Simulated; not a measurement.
**What a change does: single-point calculation on Cu**

System: Cu (P6₃/mmc, 2 atoms in the cell).
Method of run A: DFT, PBE, all-electron PAW with datasets made for the crystal, scalar-relativistic, no spin polarisation.

Text and figures count atoms from 1; the logs count them from 0 in places.

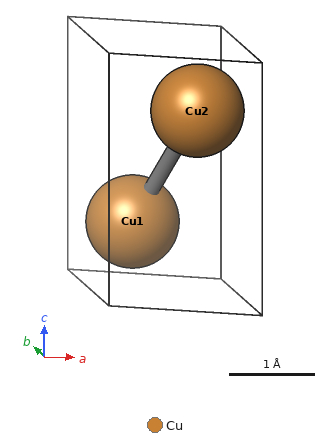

The input geometry (ball-and-stick view of the cell of the calculation, seen slightly off an axis; atoms are numbered from 1 in the order of the input).

### Input, run A
```yaml
crystal:
  lattice:
    - [1.8893233267, 0.0, 0.0]
    - [-0.9446616633, 1.6362019969, 0.0]
    - [0.0, 0.0, 3.0966787932]
  atoms:
    - { symbol: Cu, position: [0.3333333333, 0.6666666667, 0.25] }
    - { symbol: Cu, position: [0.6666666667, 0.3333333333, 0.75] }
kpoints:
  mp_grid: { grid: [19, 19, 10] }
scf:
  occupations: { method: fermi_dirac, width: 0.05 }
hamiltonian:
  xc: pbe
  pseudopotentials: { kind: all_electron, datasets: crystal }
output:
  forces: true
  stress: true
  eigenvalues: true
```

Launched with:
```bash
dft run input.yaml --threads 1 --pin off --max-ram 2048MiB --backend cpu --events-out ev --progress --plain --runs-dir out
```

Hardware: 1 thread of Intel Xeon (Granite Rapids), 64 GiB of memory available, shared host.

### Output, shortened to warnings, some set-up lines, iterations and results (run A)
```
Basis set: ecut = 760 eV, 463 PW (Γ), exchange–correlation on 36×36×60 points (8 copies of the dense FFT grid, shifted against one another)
Symmetry: 24 space group operations
k-points: 240 of 3610
Initial density: superposition of atomic densities (neutral atoms: chi_scale 0, normalization atom)
[...]
SCF iter   1: F=—  HF=-90047.184576 eV  |F-HF|=—  |Δ(HF+E_count)|=         —  Δρ=2.29e-1  dr2=2.44e0  ethr=1.06e-2  ⟨swp⟩=2.7  Hψ=20620  notcnv=0
SCF iter   2: F=—  HF=-90046.398991 eV  |F-HF|=—  |Δ(HF+E_count)|=   7.86e-1  Δρ=9.17e-2  dr2=4.08e-1  ethr=1.06e-2  ⟨swp⟩=2.0  Hψ=7201  notcnv=0
SCF iter   3: F=—  HF=-90046.111602 eV  |F-HF|=—  |Δ(HF+E_count)|=   2.87e-1  Δρ=3.61e-2  dr2=6.08e-2  ethr=1.85e-3  ⟨swp⟩=2.1  Hψ=7217  notcnv=0
SCF iter   4: F=—  HF=-90046.090844 eV  |F-HF|=—  |Δ(HF+E_count)|=   2.08e-2  Δρ=1.78e-2  dr2=1.10e-2  ethr=2.76e-4  ⟨swp⟩=3.0  Hψ=11985  notcnv=0  defer=2
SCF iter   5: F=—  HF=-90046.094364 eV  |F-HF|=—  |Δ(HF+E_count)|=   3.52e-3  Δρ=5.40e-3  dr2=9.63e-4  ethr=4.36e-6  ⟨swp⟩=2.0  Hψ=13674  notcnv=0
SCF iter   6: F=—  HF=-90046.094572 eV  |F-HF|=—  |Δ(HF+E_count)|=   2.08e-4  Δρ=1.74e-3  dr2=9.80e-5  ethr=4.36e-6  ⟨swp⟩=2.5  Hψ=6433  notcnv=0
SCF iter   7: F=—  HF=-90046.094594 eV  |F-HF|=—  |Δ(HF+E_count)|=   2.19e-5  Δρ=3.67e-4  dr2=4.81e-6  ethr=4.45e-7  ⟨swp⟩=3.0  Hψ=8732  notcnv=0
SCF iter   8: F=—  HF=-90046.094596 eV  |F-HF|=—  |Δ(HF+E_count)|=   1.70e-6  Δρ=7.28e-5  dr2=2.09e-7  ethr=2.19e-8  ⟨swp⟩=3.0  Hψ=7435  notcnv=0
SCF iter   9: F=-90046.094596 eV  HF=-90046.094596 eV  |F-HF|=8.69e-9  |Δ(HF+E_count)|=   1.74e-8  Δρ=1.48e-5  dr2=9.12e-9  ethr=9.52e-10  ⟨swp⟩=3.0  Hψ=7130  notcnv=0
SCF 1 converged in 9 iterations: F = -90046.094600 eV  dr2 = 9.12e-9
  Residual-converged pass: ⟨swp⟩=3.7  Hψ=9247  notcnv=0  max |occ|·‖R‖ = 5.3e-6 eV (tolerance 5.3e-6 eV)  dr2=9.27e-9  dr2_onsite=1.17e-8  max |Δocc| = 2.8e-10
SCF converged after 9 iterations
Free energy (F): -90046.094600 eV
Harris-Foulkes:  -90046.094600 eV  (|F-HF|=8.69e-9)
Internal energy: -90046.092319 eV  (E = F + TS)
E sigma→0 (E₀):  -90046.093460 eV
Entropy (-TS):   -0.002281 eV (-1.141 meV/atom)
Past the cutoff: the bands carry plane waves up to 1.75 times it, of which those up to 1.5 times it add -0.000111 eV an atom, each by itself; the spheres take 0.000087 eV an atom off the energy for waves past 1.75 times it
By the cutoff:   a pressure is off by up to 0.014 GPa (1.2 times the spheres' own share and the shells' term, over an atom's volume, and 0.004 GPa: a bound that held against runs at twice the plane waves)
Past the cutoffs: a stress includes 0.0182 GPa for waves and charges beyond them, in addition to the slope of what the spheres take
In the spheres:  the bands' charges fall short by 9.2e-8 e at most (sound up to 1e-3), those of shells solved beside the bands by 1.1e-8 e (sound up to 5e-4)
Fermi energy:    48.867308 eV
--- Per-component energies (eV) ---
  E_band       = 881.443532
  E_kinetic    = 657.398946
  E_local      = -3579.768038  (includes V_loc(G=0)·N_el)
  E_nonlocal   = 380.894090
  E_hartree    = 2087.306979
  E_xc         = -255.317704
  E_vxc        = -252.669614  (∫ρ·V_xc dr)
  E_paw        = -92159.434137  (= ΣΔE_a)
  E_vpaw       = -12230.486466  (= ΣTr[D̂ρ^β])
  E_ewald      = -8908.642096
  E_smearing   = -0.002281  (= −TS)
  E_closure    = 11731.469641  (closes the sum)
  Σ components = -90046.094600   (vs F -90046.094600, Δ=0.00e0)
  The terms above E_closure are by the made datasets' own strengths, without shells solved beside the bands.
--- Forces (eV/Å), atoms counted from 1 ---
  atom   1  Cu     0.00000000     0.00000000     0.00000000
  atom   2  Cu     0.00000000    -0.00000000     0.00000000
  max |Σ_I F_I| component: 1.85e-17 eV/Å
--- Stress (GPa, compression-positive) ---
     1204.703270       0.000000      -0.000000
        0.000000    1204.703270      -0.000000
       -0.000000      -0.000000    1204.235602
  P = ⅓ Tr σ = 1204.5474 GPa (12045.474 kbar)
  It holds what live shells' own plane waves past their cutoff add
```

The input of run B differs as follows (lines with − go, lines with + come):
```diff
-  pseudopotentials: { kind: all_electron, datasets: crystal }
+  pseudopotentials: { kind: nc }
```

What does this change do to the results?

The total energies belong to different models, so their difference says nothing on which is more stable or more accurate. The pressure goes from 1204.55 to 1202.06 GPa. The SCF takes 6 iterations against 9. The plane waves at Γ go from 463 to 989. On the same kind of shared host run B took about 0.23 times as long. The two runs start from different initial densities, which also moves the count.

### Output, shortened to warnings, some set-up lines, iterations and results (run B)
```
Basis set: ecut = 1251.723767 eV, 989 PW (Γ), exchange–correlation on 48×48×72 points (8 copies of the dense FFT grid, shifted against one another)
Symmetry: 24 space group operations
k-points: 240 of 3610
Initial density: superposition of atomic densities (chi_scale 0.1, normalization cell)
[...]
SCF iter   1: F=—  HF=-10305.169535 eV  |F-HF|=—  |Δ(HF+E_count)|=         —  Δρ=1.95e-1  dr2=1.34e0  ethr=3.10e-3  ⟨swp⟩=5.3  Hψ=23322  notcnv=0
SCF iter   2: F=—  HF=-10304.743998 eV  |F-HF|=—  |Δ(HF+E_count)|=   4.26e-1  Δρ=7.30e-2  dr2=8.07e-2  ethr=3.10e-3  ⟨swp⟩=2.5  Hψ=10456  notcnv=0  defer=37
SCF iter   3: F=—  HF=-10304.720810 eV  |F-HF|=—  |Δ(HF+E_count)|=   2.32e-2  Δρ=2.71e-2  dr2=1.33e-2  ethr=2.12e-4  ⟨swp⟩=3.0  Hψ=10988  notcnv=0  defer=37
SCF iter   4: F=—  HF=-10304.717767 eV  |F-HF|=—  |Δ(HF+E_count)|=   3.04e-3  Δρ=1.90e-3  dr2=2.98e-5  ethr=3.51e-5  ⟨swp⟩=2.8  Hψ=9816  notcnv=0  defer=37
SCF iter   5: F=—  HF=-10304.717767 eV  |F-HF|=—  |Δ(HF+E_count)|=   8.48e-8  Δρ=4.93e-5  dr2=3.35e-8  ethr=2.63e-10  ⟨swp⟩=6.0  Hψ=28923  notcnv=0
SCF iter   6: F=-10304.717767 eV  HF=-10304.717767 eV  |F-HF|=5.46e-11  |Δ(HF+E_count)|=   2.25e-8  Δρ=2.81e-6  dr2=5.44e-11  ethr=8.83e-11  ⟨swp⟩=2.0  Hψ=17127  notcnv=0
SCF 1 converged in 6 iterations: F = -10304.717767 eV  dr2 = 5.44e-11
SCF converged after 6 iterations
Free energy (F): -10304.717767 eV
Harris-Foulkes:  -10304.717767 eV  (|F-HF|=5.46e-11)
Internal energy: -10304.715510 eV  (E = F + TS)
E sigma→0 (E₀):  -10304.716638 eV
Entropy (-TS):   -0.002257 eV (-1.129 meV/atom)
Fermi energy:    50.592389 eV
--- Per-component energies (eV) ---
  E_band       = 361.166382
  E_kinetic    = 4860.672455
  E_local      = -4925.353725  (includes V_loc(G=0)·N_el)
  E_nonlocal   = -1841.323657
  E_hartree    = 1811.487090
  E_xc         = -1301.555577
  E_vxc        = -1355.802839  (∫ρ·V_xc dr)
  E_ewald      = -8908.642096
  E_smearing   = -0.002257  (= −TS)
  E_closure    = -0.000000  (closes the sum)
  Σ components = -10304.717767   (vs F -10304.717767, Δ=0.00e0)
--- Forces (eV/Å), atoms counted from 1 ---
  atom   1  Cu    -0.00000000    -0.00000000     0.00000000
  atom   2  Cu     0.00000000     0.00000000     0.00000000
  max |Σ_I F_I| component: 4.63e-18 eV/Å
--- Stress (GPa, compression-positive) ---
     1202.301045       0.000000      -0.000000
        0.000000    1202.301045      -0.000000
       -0.000000      -0.000000    1201.591472
  P = ⅓ Tr σ = 1202.0645 GPa (12020.645 kbar)
```

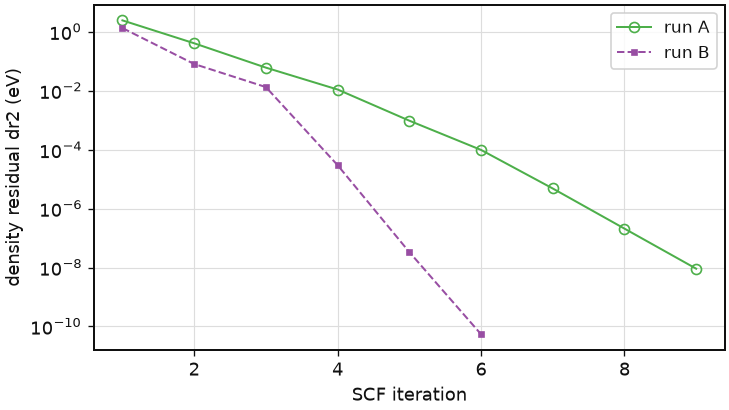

Convergence of the two runs: density residual dr2 against the SCF iteration. Run A takes 9 iterations in all, and run B takes 6.

### The two runs side by side

| quantity | run A | run B |
| --- | --- | --- |
| outcome | converged | converged |
| free energy per atom (eV) | −45023.0473 | −5152.3589 |
| energy per atom, smearing taken to zero (eV) | −45023.0467 | −5152.3583 |
| pressure (GPa) | 1204.55 | 1202.06 |
| largest force (eV/Å) | 0.000 | 0.000 |
| SCF iterations | 9 | 6 |
| irreducible k-points | 240 | 240 |
| plane waves at Γ | 463 | 989 |
| wall time (shared host) | 22 s | 5.1 s |

For run A: The cell is under a pressure of 1205 GPa at this level, so it is not at its equilibrium volume. For run B: The cell is under a pressure of 1202 GPa at this level, so it is not at its equilibrium volume.
